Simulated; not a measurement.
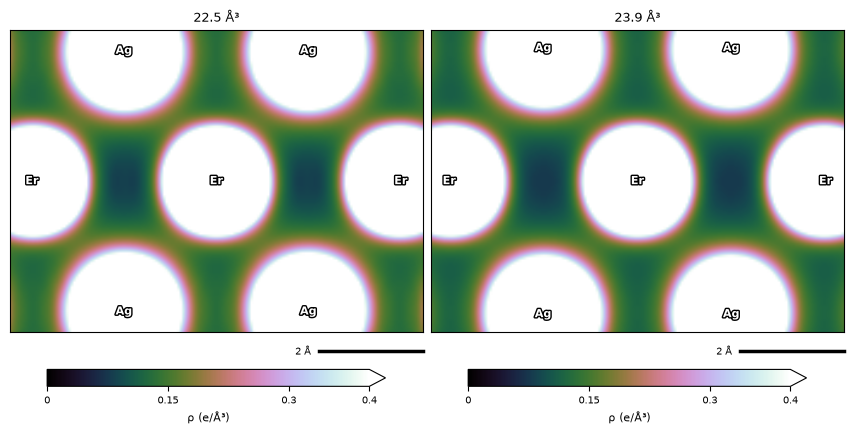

ErAg. The valence pseudo-density of cells scaled evenly to different volumes (given per atom above each panel), on the (101̄) plane of each (indices in the axes of the cell below), at one length scale and on one colour scale.

A generated structure, not necessarily the stable one; computed without spin polarisation; no Hubbard U on the f states and no spin–orbit coupling.

These are results of an electronic-structure code, DFT PBE, scalar-relativistic, plane waves, PAW; 4f electrons in the core of a trivalent norm-conserving potential, not measurements.

The density is the valence pseudo-density of a pseudopotential calculation; it isn't the true density close to the nuclei.

The largest cell:

```cif
data_structure
_symmetry_space_group_name_H-M 'P 1'
_symmetry_Int_Tables_number 1
_cell_length_a 3.6285
_cell_length_b 3.6285
_cell_length_c 3.6285
_cell_angle_alpha 90.000
_cell_angle_beta 90.000
_cell_angle_gamma 90.000
_cell_volume 47.77
loop_
_atom_site_label
_atom_site_type_symbol
_atom_site_fract_x
_atom_site_fract_y
_atom_site_fract_z
_atom_site_occupancy
Er1 Er 0.50000 0.50000 0.50000 1
Ag1 Ag 0.00000 0.00000 0.00000 1
```

| volume (Å³/atom) | Er–Ag contact in the plane (Å) | ρ at its midpoint (e/Å³) | pressure (GPa) | 
| --- | --- | --- | --- |
| 22.50 | 3.080 | 0.176 | 2.4 | 
| 23.19 | 3.112 | ? | ? | 
| 23.89 | 3.142 | 0.160 | −2.0 | 

Question: Estimate the missing row, and compare with the calculation.

Answer: Over the known rows ln ρ falls by 1.54 per Å of Er–Ag distance (the line through the two), which gives 0.168 e/Å³ at 3.112 Å; the calculation gives 0.168 e/Å³. For the pressure, a straight line in volume between the neighbouring rows gives 0.2 GPa; the calculation gives 0.0.

Run times: 3 timed runs behind this (PBE single point; inputs of 2 atoms) took 11 to 19 s of wall time each, on one thread of Arm Neoverse V2. Launch command: `dft run input.yaml --threads 1 --pin off --max-ram 2816MiB --backend cpu --events-out ev --progress --plain --runs-dir out`. The hosts were shared with other jobs. The program was a development build.
